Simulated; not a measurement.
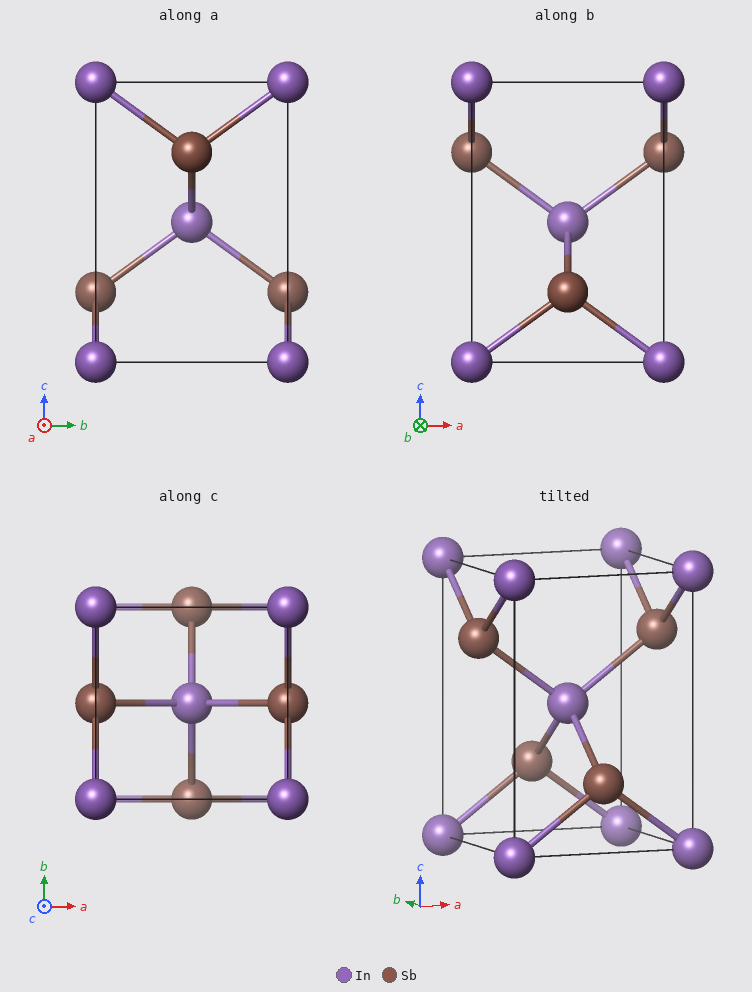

The structure above is drawn in ball-and-stick style and viewed along the a axis, along the b axis, along the c axis and slightly off an axis. Atoms at the boundary of the conventional unit cell (the box) are drawn once for each face, edge or corner they touch.

Lattice parameters: a = 4.638 Å, b = 4.638 Å, c = 6.756 Å, α = 90.00°, β = 90.00°, γ = 90.00°. Put a along x and b in the xy plane.

Set out the cell and atoms as a POSCAR file.

```
In Sb
1.0
     4.638    0.000    0.000
     0.000    4.638    0.000
     0.000    0.000    6.756
In Sb
2 2
Direct
  0.0000 0.0000 0.0000
  0.5000 0.5000 0.5000
  0.5000 0.0000 0.2500
  0.0000 0.5000 0.7500
```

Its origin is a structure type filled with these elements by a generator (whether the compound takes this form wasn't checked). The cell was then strained or its atoms displaced on purpose. A calculation with the program used it as input.

Timing: the PBE single point behind this (2 atoms in its input) took 1.8 s on 2 threads of AMD EPYC 7R13 (Zen 3), with a peak memory of 0.5 GiB. The host was shared, and the program was a development build.
